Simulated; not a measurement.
System: Lu$_{2}$Se$_{3}$, space group P-3m1 (No. 164), 5 atoms in the cell.

Space group P-3m1 (No. 164). a = 4.051 Å, b = 4.051 Å, c = 10.605 Å, α = 90.00°, β = 90.00°, γ = 120.00°
| atom | site | symmetry | x | y | z |
| --- | --- | --- | --- | --- | --- |
| Lu | 2d | 3m. | 0.6667 | 0.3333 | 0.1752 |
| Se | 2d | 3m. | 0.6667 | 0.3333 | 0.6960 |
| Se | 1a | -3m. | 0.0000 | 0.0000 | 0.0000 |

revPBE, built-in PAW, no spin polarisation, no spin-orbit coupling, 6×6×3 k mesh, 420 eV cutoff, Fermi-Dirac smearing of 0.05 eV.

What will the band structure look like? The path is Γ–M–K–Γ–A–L–H–A|L–M|K–H.

The bands leave a gap. The gap along this path is 1.97 eV and indirect, from the valence-band top between K and Γ to the conduction-band bottom at M; the smallest direct gap is 2.63 eV, at Γ. At L the lowest conduction band lies only 0.08 eV higher. At Γ the top valence band lies only 0.03 eV lower. The top valence band spans 0.9 eV and the lowest conduction band 1.4 eV. The direct gaps are 2.64 eV at A, 4.05 eV at K and 4.13 eV at H.

Spin-orbit coupling is left out, which matters for Lu and Se. The PAW data sets were made with another functional. LDA, GGA and most meta-GGA functionals understate gaps. Semilocal functionals put the filled 4f levels of Lu too high. The cell was built by a generator and needn't be a form met in nature.

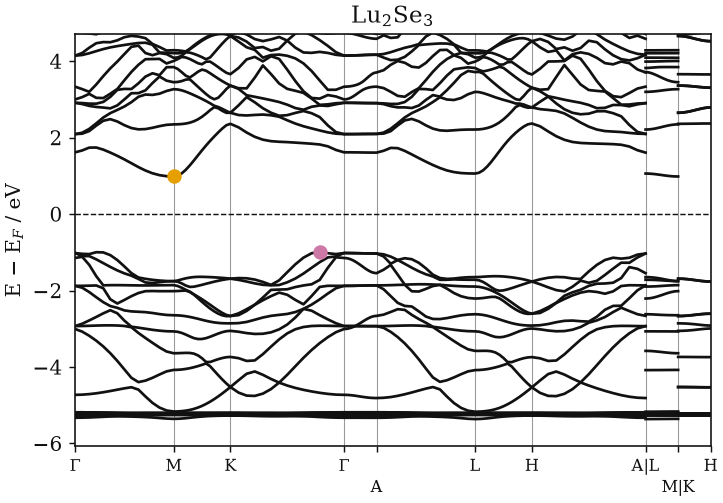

Band structure. Energies are counted from the Fermi level.

The revPBE band structure behind this (5 atoms in its input) took 32 s on 2 threads of Arm Neoverse N1, with a peak memory of 0.84 GiB. Launch command: `dft run input.yaml --threads 2 --pin off --max-ram 5632MiB --backend cpu --events-out ev --progress --plain --runs-dir out`. The host was shared, and the program was a development build.
